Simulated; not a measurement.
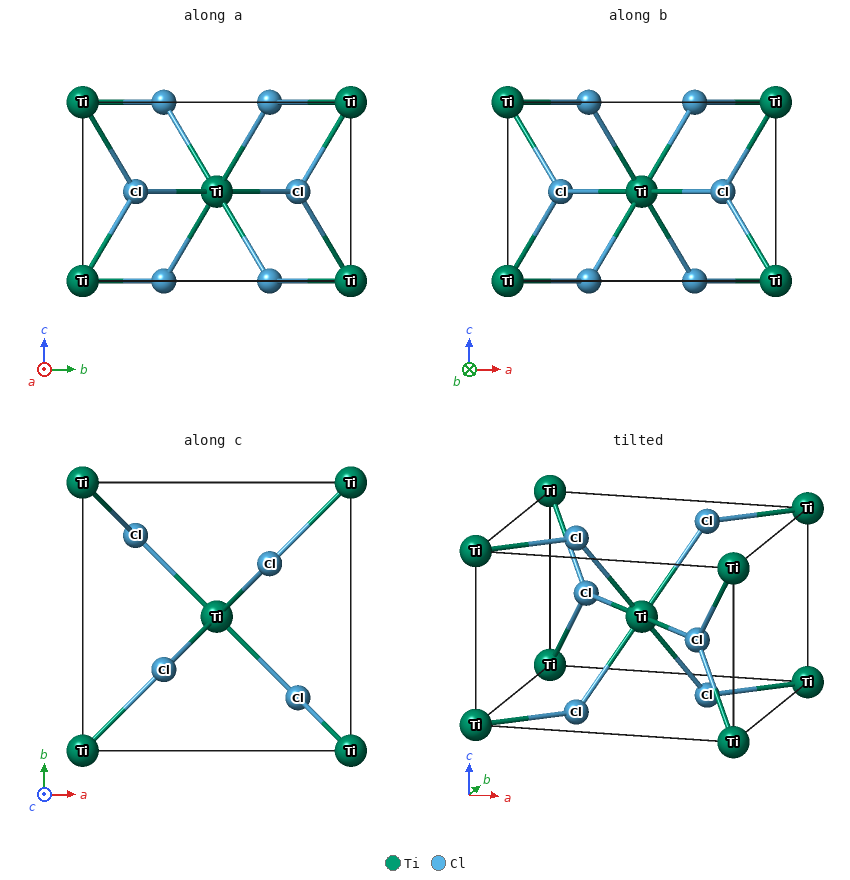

View along the a axis, along the b axis, along the c axis and slightly off an axis, drawn as a ball-and-stick model. Atoms at the boundary of the conventional unit cell (the box) are drawn once for each face, edge or corner they touch.

Lattice parameters: a = 5.8637 Å, b = 5.8637 Å, c = 3.9084 Å, α = 90.000°, β = 90.000°, γ = 90.000°.

### Express the structure as a CIF in P1 with every atom of the cell, with free fractional coordinates to two decimals.

```cif
data_structure
_symmetry_space_group_name_H-M 'P 1'
_symmetry_Int_Tables_number 1
_cell_length_a 5.8637
_cell_length_b 5.8637
_cell_length_c 3.9084
_cell_angle_alpha 90.000
_cell_angle_beta 90.000
_cell_angle_gamma 90.000
_cell_volume 134.38
loop_
_atom_site_label
_atom_site_type_symbol
_atom_site_fract_x
_atom_site_fract_y
_atom_site_fract_z
_atom_site_occupancy
Ti1 Ti 0.00 0.00 0.00 1
Ti2 Ti 0.50 0.50 0.50 1
Cl1 Cl 0.30 0.30 0.00 1
Cl2 Cl 0.70 0.70 0.00 1
Cl3 Cl 0.80 0.20 0.50 1
Cl4 Cl 0.20 0.80 0.50 1
```

The cell started as a structure type filled with these elements by a generator (whether the compound takes this form wasn't checked). Earlier steps of the study, as a rule a relaxation of our own, may have changed the cell and positions, so they can lie some per cent off the listed ones. The program was used for an electronic-structure calculation on it.

Cost: a run of the r2SCAN single point behind this (6 atoms in its input) took 2.3 min (wall time) on one thread of Intel Xeon Platinum 8488C (Sapphire Rapids), with a peak memory of 1 GiB. The command was `dft run input.yaml --threads 1 --pin off --max-ram 2560MiB --backend cpu --events-out ev --progress --plain --runs-dir out`. The host was shared, and the program was a development build.
